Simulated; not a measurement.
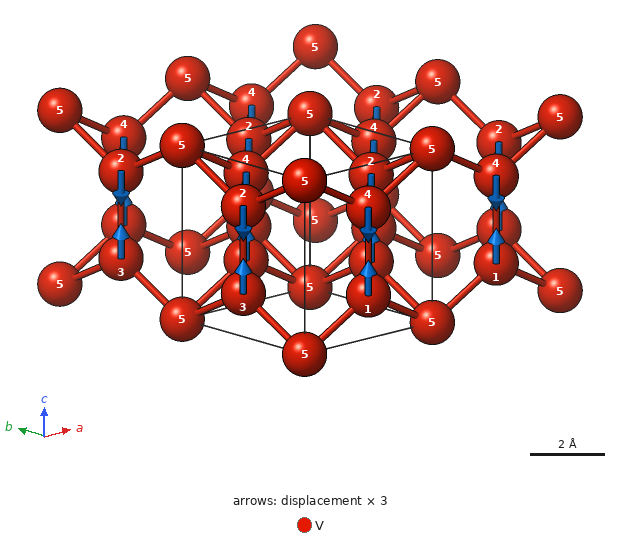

This is a relaxation of solid V (built on the K_65 type) (coarse preliminary run). The starting structure is drawn; blue arrows show the displacements (the part carried along by the change of the cell is left out), magnified 3 times.

Style: ball-and-stick. Shown: the cell of the calculation, repeated 2 × 2 × 1 with one cell outlined, from a free direction.

Case: K type (Cmmm, No. 65).

Computed with DFT PBE, scalar-relativistic, plane waves, PAW. Set-up: plane-wave cutoff 420 eV; k-point mesh 4 × 4 × 4; occupations gaussian; smearing width 0.1 eV; no spin polarisation; cell and atoms relaxed; force threshold 0.04 eV/Å; at most 70 steps.

What did the optimiser do to the structure, and how much energy did it gain?

The largest moves relative to the cell, 0.35 Å, are those of V1, V2, V3 and V4. V2 goes along −c. The drawn cell changes as follows: a = b 4.106 → 3.475 Å (−15.4 %), c 5.167 → 6.312 Å (+22.2 %), γ 112.4° → 90.0°; the volume changes by −5.4 %. Some distances before and after: V1–V4 2.584 → 3.862 Å, V1–V3 3.412 → 2.457 Å, V1–V5 2.426 → 2.597 Å, V1–V3 (another image) 2.286 → 2.457 Å. New near contacts form: V1–V3 (3.41 → 2.46 Å), V2–V4 (3.41 → 2.46 Å). Bond angles that change, for instance: V5–V1–V5 115.6° → 84.0°, V4–V1–V5 122.2° → 138.0°. The space group (tolerance 0.01 Å) goes from Cmmm (No. 65) to P4/mmm (No. 123). The energy falls by 1.912 eV per cell of the calculation in 11 accepted moves (13 points after the start). The largest force component goes from 0.94 to 0.0035 eV/Å. Pressure: 5.52 GPa at the start and 0.07 GPa at the end. At 2 points the geometry stayed and the basis and grid were re-selected for the new cell (energy shift of 0.101 eV per cell of the calculation at most each time). The run took about 80 core-seconds on a shared host.

Limits of the set-up: the k-point mesh may be coarse for a cell with partly filled bands.
